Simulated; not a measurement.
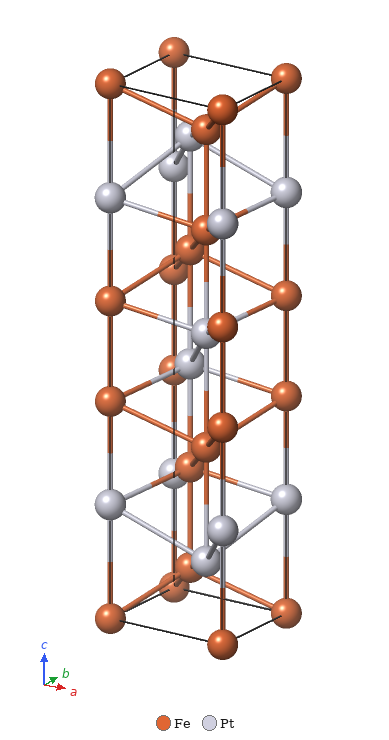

The image is a ball-and-stick drawing of a crystal, viewed slightly off an axis. The conventional unit cell is drawn as a box. Cell: a = 4.28 Å, b = 4.28 Å, c = 13.07 Å, α = 90.00°, β = 90.00°, γ = 120.00°.

The cell started as a structure type filled with these elements by a generator (whether the compound takes this form wasn't checked). Earlier steps of the study, as a rule a relaxation of our own, may have changed the cell and positions, so they can lie some per cent off the listed ones. It went into a calculation with the program.

Describe the crystal.

Answer. The stoichiometry is Fe₃Pt₂. Its lattice is rhombohedral (trigonal R), its space group R-3m (No. 166). One cell contains 9 Fe, 6 Pt, 15 atoms in all. With all contacts inside bonding distance counted, the coordination numbers are Fe 8 and Pt 8. Some metal-metal contacts may not be counted.

The calculation used DFT PBE, scalar-relativistic, plane waves, PAW, with a kinetic-energy cutoff of 420 eV, k-points about 0.15 Å⁻¹ apart, Gaussian smearing of 0.1 eV, collinear spins.

Which atoms carry magnetic moments in this run, and how do they order?

Answer. The state reached is ferromagnetic. Sizes: Fe 2.9 μB and Pt 0.4 μB; net moment 9.4 μB in the run's cell of 5 atoms.

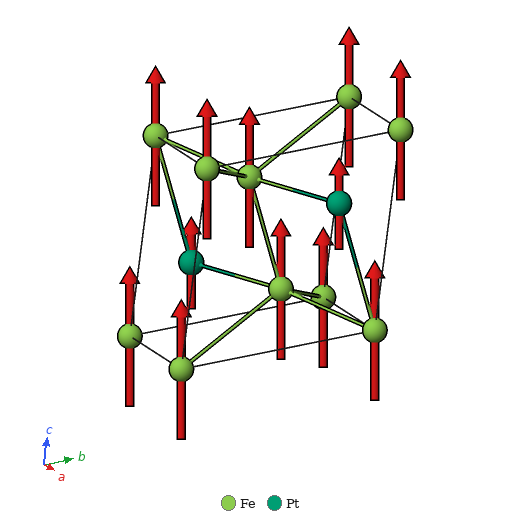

Site moments above 0.25 μB as arrows, small induced ones on non-metal atoms left out (red along the largest or up, blue against, purple across). The run's cell of 5 atoms is drawn in a reduced setting, so axes and origin can differ from the first picture.

Does it come out as a metal, or with a gap?

Answer. No gap: in this calculation bands cross the Fermi level.

What are the atomic charges by Bader's partition?

Answer. Fe +0.47 to +0.54 e; Pt -0.78 e.

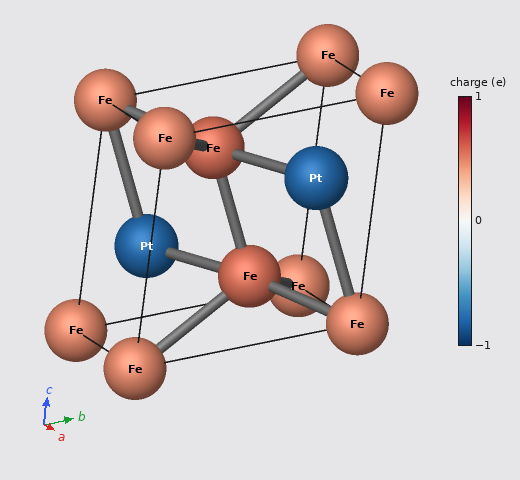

The atoms coloured by those charges. The run's cell of 5 atoms is drawn in a reduced setting, so axes and origin can differ from the first picture.

Does the calculation find this structure at rest?

Answer. Yes. The largest force is 0.01 eV/Å. The pressure is 0.0 GPa, close to zero.

Timing: a run of the calculation behind this (5 atoms in its input, 2 SCF iterations) took 21 s of wall time on 4 threads of AMD EPYC 9R45 (Zen 5), with a peak memory of 1.3 GiB. Command: `dft run input.yaml --threads 4 --pin off --max-ram 8192MiB --backend cpu --events-out ev --progress --plain --runs-dir out`. The host was shared with other jobs. The program was a development build.
